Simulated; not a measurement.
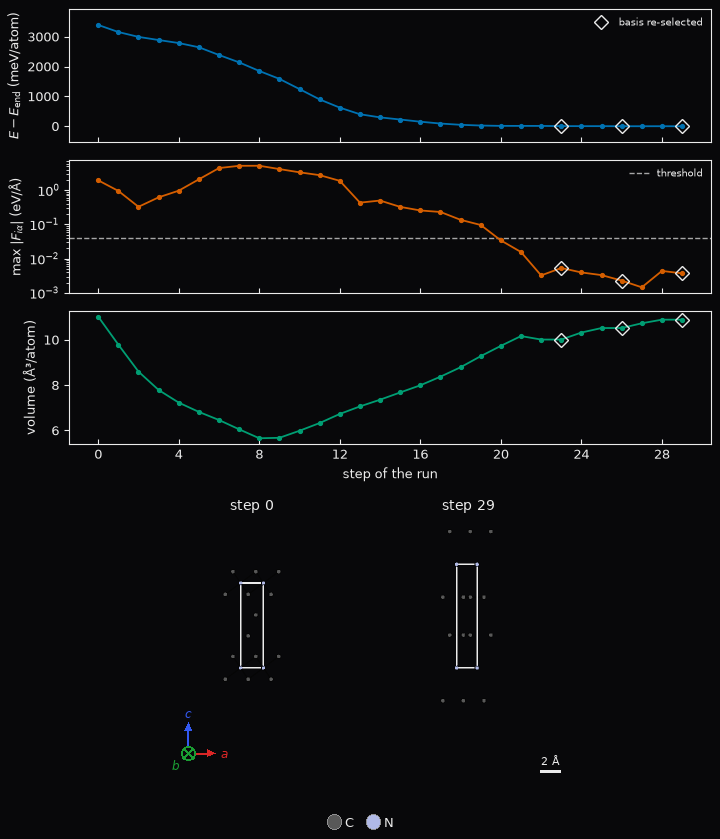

First and last geometry of a relaxation of a crystal of C4N (a generated structure, set up in P-3m1) (coarse preliminary run), with the history of the run. A ball-and-stick model of the cell of the calculation, seen along the b axis.

Computed with DFT PBE, scalar-relativistic, plane waves, PAW. Settings: plane-wave cutoff 420 eV; k-point mesh 6 × 6 × 2; occupations gaussian; smearing width 0.1 eV; no spin polarisation; cell and atoms relaxed; force threshold 0.04 eV/Å; at most 70 steps.

Q: Did the run converge, and what did it change?

A: It converged. The largest moves relative to the cell, 1.94 Å, are those of C atoms. N stays in place. The volume changes by −1.2 %, with a = b 2.705 → 2.434 Å (−10.0 %), c 8.697 → 10.611 Å (+22.0 %). Some distances before and after: C–N 1.949 → 3.645 Å, C–C 2.625 → 1.405 Å. New near contacts form: C–C (2.63 → 1.41 Å). The space group (tolerance 0.01 Å) goes from P-3m1 (No. 164) to P6/mmm (No. 191). After 26 accepted moves (29 points after the start) the energy has fallen by 3393 meV per atom. The largest force component goes from 1.9 to 0.0037 eV/Å. Pressure: −29.51 GPa at the start and 0.07 GPa at the end. At 3 points the geometry stayed and the basis and grid were re-selected for the new cell (energy shift of 5.9 meV per atom at most each time). The run took 22 s on 1 thread of Intel(R) Xeon(R) Platinum 8488C (Sapphire Rapids), on a shared host, peak memory 0.37 GiB.

Limits of the set-up: the k-point mesh may be coarse for a cell with partly filled bands.
